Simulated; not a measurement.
# Ir: a changed input and its effect

System: Ir (1 atom in the cell).
Method of run A: DFT, revPBE, plane waves (420 eV) with PAW, scalar-relativistic, no spin polarisation.

Text and figures count atoms from 1; the logs count them from 0 in places.

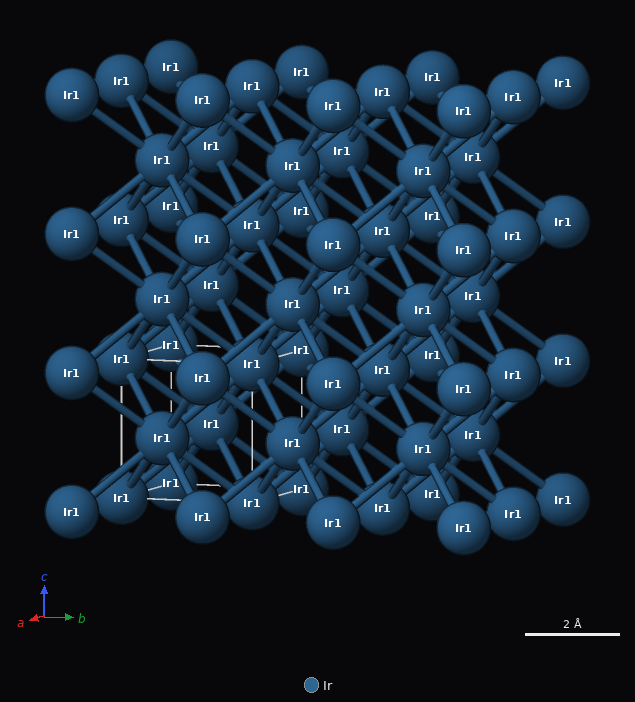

**Figure 1.** The input geometry (ball-and-stick view of the cell 2 times as large as that of the calculation, set on its symmetry axes, repeated 2 × 3 × 3, seen slightly off an axis; atoms are numbered from 1 in the order of the input).

**Input file, run A**
```yaml
crystal:
  lattice:
    - [-1.4955367236, 1.4955367236, 1.4955367236]
    - [1.4955367236, -1.4955367236, 1.4955367236]
    - [1.4955367236, 1.4955367236, -1.4955367236]
  atoms:
    - { symbol: Ir, position: [0.0, 0.0, 0.0] }
hamiltonian:
  xc: revpbe
  pseudopotentials:
    kind: paw
    paw:
      Ir: "pseudopotentials/Ir.paw"
basis:
  ecutwfc: 420
  fft_grid_basis: typed
kpoints:
  mp_grid: { grid: [16, 16, 16], shift: [0, 0, 0] }
magnetization:
  spin_polarized: false
scf:
  occupations: { method: fermi_dirac, width: 0.1 }
  lower_state_search: "off"
output:
  stress: true
```

Hardware: 2 threads of an Arm (aarch64) CPU, shared host.

**Output, shortened to warnings, some set-up lines, iterations and results (run A)**
```
Basis set: ecut = 420 eV, 249 PW (Γ)
Symmetry: 48 space group operations
k-points: 145 of 4096
Initial density: superposition of atomic densities (neutral atoms: chi_scale 0, normalization atom), corrected by the library's trained network
[...]
SCF iter   1: F=—  HF=-11944.028068 eV  |F-HF|=—  |Δ(HF+E_count)|=         —  Δρ=6.40e-3  dr2=2.83e-3  ethr=1.77e-3  ⟨swp⟩=5.0  Hψ=9429  notcnv=0
SCF iter   2: F=—  HF=-11944.027483 eV  |F-HF|=—  |Δ(HF+E_count)|=   5.85e-4  Δρ=2.53e-3  dr2=1.67e-4  ethr=1.66e-5  ⟨swp⟩=2.4  Hψ=3736  notcnv=0
SCF iter   3: F=—  HF=-11944.027607 eV  |F-HF|=—  |Δ(HF+E_count)|=   1.24e-4  Δρ=1.28e-3  dr2=3.99e-5  ethr=9.80e-7  ⟨swp⟩=2.0  Hψ=2624  notcnv=0
SCF iter   4: F=—  HF=-11944.027658 eV  |F-HF|=—  |Δ(HF+E_count)|=   5.08e-5  Δρ=2.99e-5  dr2=3.52e-8  ethr=2.34e-7  ⟨swp⟩=2.0  Hψ=2453  notcnv=0
SCF iter   5: F=-11944.027658 eV  HF=-11944.027658 eV  |F-HF|=2.30e-9  |Δ(HF+E_count)|=   5.05e-8  Δρ=8.06e-6  dr2=1.35e-9  ethr=2.07e-10  ⟨swp⟩=2.0  Hψ=3191  notcnv=0
SCF iter   6: F=-11944.027658 eV  HF=-11944.027658 eV  |F-HF|=9.09e-11  |Δ(HF+E_count)|=   2.10e-9  Δρ=1.55e-6  dr2=1.23e-10  ethr=7.94e-12  ⟨swp⟩=1.0  Hψ=5599  notcnv=0
SCF 1 converged in 6 iterations: F = -11944.027658 eV  dr2 = 1.23e-10
SCF converged after 6 iterations
Free energy (F): -11944.027658 eV
Harris-Foulkes:  -11944.027658 eV  (|F-HF|=9.09e-11)
Internal energy: -11943.960524 eV  (E = F + TS)
E sigma→0 (E₀):  -11943.994091 eV
Entropy (-TS):   -0.067134 eV (-67.134 meV/atom)
Fermi energy:    27.461585 eV
--- Per-component energies (eV) ---
  E_band       = -51.473684
  E_kinetic    = 628.435208
  E_local      = -1002.632475  (includes V_loc(G=0)·N_el)
  E_nonlocal   = 73.248194
  E_hartree    = 391.852840
  E_xc         = -269.524259
  E_vxc        = -301.920685  (∫ρ·V_xc dr)
  E_paw        = -9233.673784  (= ΣΔE_a)
  E_vpaw       = -232.310046  (= ΣTr[D̂ρ^β])
  E_aug_tail   = 0.000072  (compensation charges beyond the density's cutoff)
  E_ewald      = -2531.643125
  E_core_change = -0.023195  (= ΣΔE_core)
  E_smearing   = -0.067134  (= −TS)
  E_closure    = 0.000000  (closes the sum)
  Σ components = -11944.027658   (vs F -11944.027658, Δ=0.00e0)
--- Stress (GPa, compression-positive) ---
       52.089945      -0.000000      -0.000000
        0.000000      52.089945       0.000000
        0.000000       0.000000      52.089945
  P = ⅓ Tr σ = 52.0899 GPa (520.899 kbar)
```

For run B the input was changed thus:
```diff
-    - [-1.4955367236, 1.4955367236, 1.4955367236]
-    - [1.4955367236, -1.4955367236, 1.4955367236]
-    - [1.4955367236, 1.4955367236, -1.4955367236]
+    - [-1.5178614586, 1.5178614586, 1.5178614586]
+    - [1.5178614586, -1.5178614586, 1.5178614586]
+    - [1.5178614586, 1.5178614586, -1.5178614586]
```

Predict how the results change.

With the same functional and potentials, run B lies 155.0 meV per atom lower. The pressure goes from 52.09 to 30.45 GPa. The volume per atom goes from 13.38 to 13.99 Å³. The cell is scaled evenly with the atoms at fixed fractional positions, so −ΔP/Δ ln V estimates the bulk modulus midway between the two volumes: about 490 GPa. The number of SCF iterations is the same.

**Output, shortened to warnings, some set-up lines, iterations and results (run B)**
```
Basis set: ecut = 420 eV, 249 PW (Γ)
Symmetry: 48 space group operations
k-points: 145 of 4096
Initial density: superposition of atomic densities (neutral atoms: chi_scale 0, normalization atom), corrected by the library's trained network
[...]
SCF iter   1: F=—  HF=-11944.182582 eV  |F-HF|=—  |Δ(HF+E_count)|=         —  Δρ=6.14e-3  dr2=2.71e-3  ethr=1.77e-3  ⟨swp⟩=5.0  Hψ=9348  notcnv=0
SCF iter   2: F=—  HF=-11944.182391 eV  |F-HF|=—  |Δ(HF+E_count)|=   1.92e-4  Δρ=2.49e-3  dr2=1.70e-4  ethr=1.59e-5  ⟨swp⟩=2.4  Hψ=3733  notcnv=0
SCF iter   3: F=—  HF=-11944.182593 eV  |F-HF|=—  |Δ(HF+E_count)|=   2.02e-4  Δρ=1.26e-3  dr2=3.97e-5  ethr=9.99e-7  ⟨swp⟩=2.2  Hψ=2661  notcnv=0
SCF iter   4: F=—  HF=-11944.182671 eV  |F-HF|=—  |Δ(HF+E_count)|=   7.80e-5  Δρ=3.31e-5  dr2=4.16e-8  ethr=2.33e-7  ⟨swp⟩=2.1  Hψ=2546  notcnv=0
SCF iter   5: F=-11944.182671 eV  HF=-11944.182671 eV  |F-HF|=5.46e-10  |Δ(HF+E_count)|=   5.90e-8  Δρ=8.06e-6  dr2=1.42e-9  ethr=2.45e-10  ⟨swp⟩=2.0  Hψ=3182  notcnv=0
SCF iter   6: F=-11944.182671 eV  HF=-11944.182671 eV  |F-HF|=3.09e-11  |Δ(HF+E_count)|=  4.11e-10  Δρ=7.99e-7  dr2=4.85e-11  ethr=8.36e-12  ⟨swp⟩=1.0  Hψ=5623  notcnv=0
SCF 1 converged in 6 iterations: F = -11944.182671 eV  dr2 = 4.85e-11
SCF converged after 6 iterations
Free energy (F): -11944.182671 eV
Harris-Foulkes:  -11944.182671 eV  (|F-HF|=3.09e-11)
Internal energy: -11944.111708 eV  (E = F + TS)
E sigma→0 (E₀):  -11944.147190 eV
Entropy (-TS):   -0.070962 eV (-70.962 meV/atom)
Fermi energy:    25.994762 eV
--- Per-component energies (eV) ---
  E_band       = -73.202737
  E_kinetic    = 626.129630
  E_local      = -1053.803337  (includes V_loc(G=0)·N_el)
  E_nonlocal   = 72.991712
  E_hartree    = 407.148144
  E_xc         = -268.734365
  E_vxc        = -300.838303  (∫ρ·V_xc dr)
  E_paw        = -9233.412693  (= ΣΔE_a)
  E_vpaw       = -231.979051  (= ΣTr[D̂ρ^β])
  E_aug_tail   = 0.000067  (compensation charges beyond the density's cutoff)
  E_ewald      = -2494.407670
  E_core_change = -0.023195  (= ΣΔE_core)
  E_smearing   = -0.070962  (= −TS)
  E_closure    = -0.000000  (closes the sum)
  Σ components = -11944.182671   (vs F -11944.182671, Δ=0.00e0)
--- Stress (GPa, compression-positive) ---
       30.449772      -0.000000      -0.000000
        0.000000      30.449772      -0.000000
        0.000000       0.000000      30.449772
  P = ⅓ Tr σ = 30.4498 GPa (304.498 kbar)
```

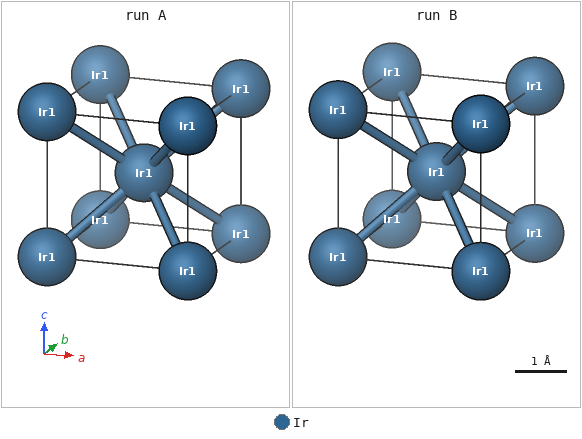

**Figure 2.** The two input geometries at one scale (ball-and-stick view of the cell 2 times as large as that of the calculation, set on its symmetry axes, seen slightly off an axis). No atom moves by more than 0.005 Å relative to the cell. The volume changes by +4.5 %, with a = b = c 2.991 → 3.036 Å (+1.5 %). Among the contacts that change: Ir1–Ir1 2.590 → 2.629 Å.

**The two runs side by side**

```tsv
quantity	run A	run B
outcome	converged	converged
free energy per atom (eV)	−11944.0277	−11944.1827
energy per atom, smearing taken to zero (eV)	−11943.9941	−11944.1472
pressure (GPa)	52.09	30.45
volume per atom (Å³)	13.38	13.99
SCF iterations	6	6
irreducible k-points	145	145
plane waves at Γ	249	249
wall time (shared host)	0.87 s	0.79 s
```

For both runs: Spin–orbit coupling is left out, which matters for Ir. For run A: The cell is under a pressure of 52 GPa at this level, so it is not at its volume of zero pressure. For run B: The cell is under a pressure of 30 GPa at this level, so it is not at its volume of zero pressure.
